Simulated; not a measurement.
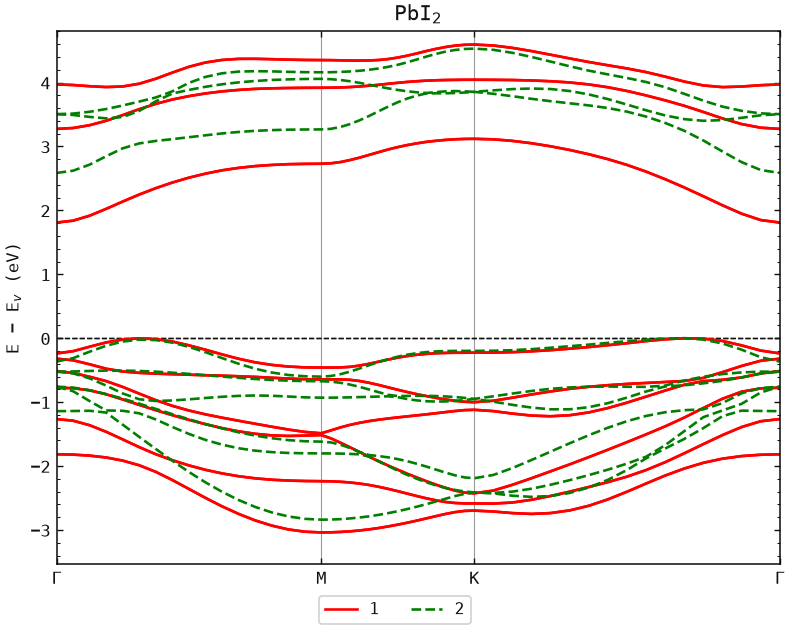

Band structures of PbI$_{2}$ (slab), 3 atoms in the cell, by two methods on the same cell. Each is counted from its own valence-band top.

Question: Which curve is which? The methods: PBE+D3(BJ)+SOC, PBE+D3(BJ).

Answer: 1 is PBE+D3(BJ)+SOC; 2 is PBE+D3(BJ). PBE+D3(BJ)+SOC gives a gap of 1.81 eV along the path and PBE+D3(BJ) gives a gap of 2.59 eV along the path. Spin-orbit coupling splits levels that are degenerate without it.

Settings. PBE+D3(BJ)+SOC: DFT PBE+D3(BJ), spin-orbit coupling, plane waves, PAW, 6×6×1 k mesh, 420 eV cutoff, Gaussian smearing of 0.02 eV. PBE+D3(BJ): DFT PBE+D3(BJ), scalar-relativistic, plane waves, PAW, no spin polarisation, 6×6×1 k mesh, 420 eV cutoff, Gaussian smearing of 0.02 eV.

Run times: of two timed runs behind this (inputs of 3 atoms), the shorter took 8.4 s of wall time and the longer 35 s, on 8 threads of Intel Xeon Platinum 8488C (Sapphire Rapids). The hosts were shared with other jobs. The program was a development build.
